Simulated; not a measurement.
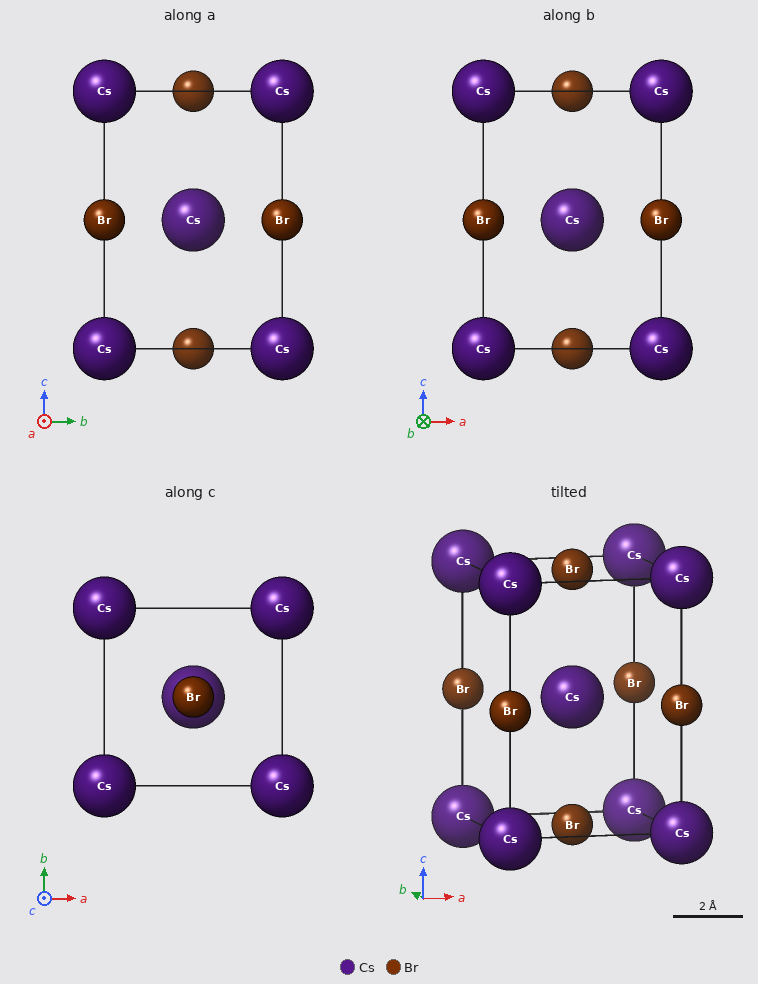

Crystal structure, spheres-only style, seen along the a axis, along the b axis, along the c axis and slightly off an axis. Atoms at the boundary of the conventional unit cell (the box) are drawn once for each face, edge or corner they touch.

Lattice parameters: a = 5.172 Å, b = 5.172 Å, c = 7.488 Å, α = 90.00°, β = 90.00°, γ = 90.00°. Put a along x and b in the xy plane.

### Transcribe the picture into a POSCAR file.

```
Cs Br
1.0
     5.172    0.000    0.000
     0.000    5.172    0.000
     0.000    0.000    7.488
Cs Br
2 2
Direct
  0.0000 0.0000 0.0000
  0.5000 0.5000 0.5000
  0.5000 0.5000 0.0000
  0.0000 0.0000 0.5000
```

The model was built from a structure type filled with these elements by a generator (whether the compound takes this form wasn't checked). The cell was then strained or its atoms displaced on purpose. It was the input of a calculation with the program.

The r2SCAN single point behind this (2 atoms in its input) took 2.9 s on 4 threads (processor not recorded). The program was a development build.
